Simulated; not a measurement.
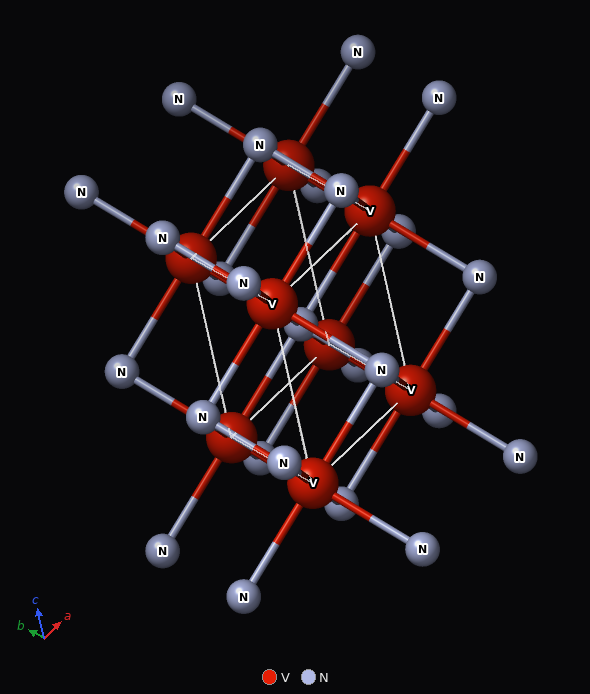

Ball-and-stick drawing of the structure, looking slightly off an axis. The box is the simulation cell; atoms on or close to its faces, edges and corners are drawn wherever they repeat. Atoms just outside the outline that bond to atoms inside are added.

```xyz
2
Lattice="0.0000 2.0883 2.0883 2.0883 0.0000 2.0883 2.0883 2.0883 0.0000" Properties=species:S:1:pos:R:3 pbc="T T T"
V     0.0000    0.0000    0.0000
N     2.0883    2.0883    2.0883
```

Computational set-up: DFT, PAW plane waves, r2SCAN+U, a basis cut at 500 eV, 10×10×10 k-mesh, Gaussian smearing of 0.067 eV, U_eff = 2.71 eV on V d, collinear spins. The state is ferromagnetic. The pressure of the cell is 21 GPa.

Question: State the Bader charges by element.

Answer: V +1.75 e; N -1.75 e.

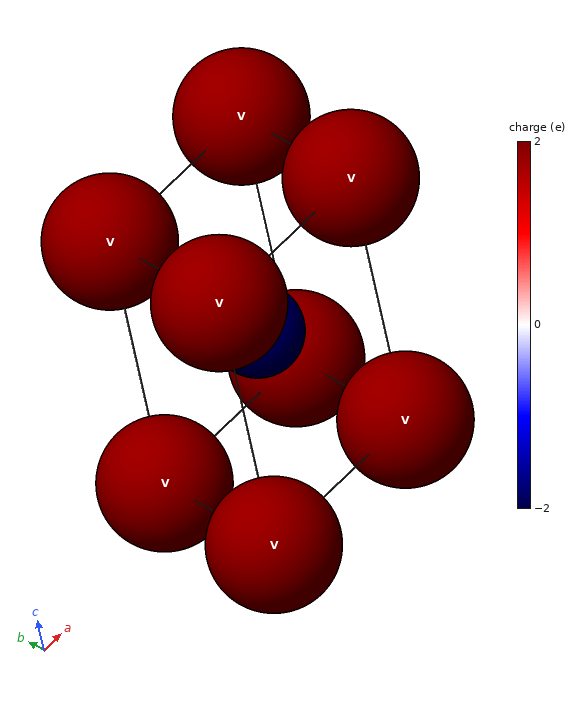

The atoms coloured by those charges.

The geometry is that of a generated cell, made by putting these elements into a known structure type (the compound may or may not exist in this form), without relaxation. A calculation with the program used it as input.

At this level of theory the cell isn't at rest (compressed, at 21 GPa), so its distances can differ from those at equilibrium, the more so the softer the solid, and its magnetic state may change on relaxation.

Time and hardware: the run behind this (2 atoms in its input) needed 1.9 min of wall time on one thread (processor not recorded). The program was a development build.
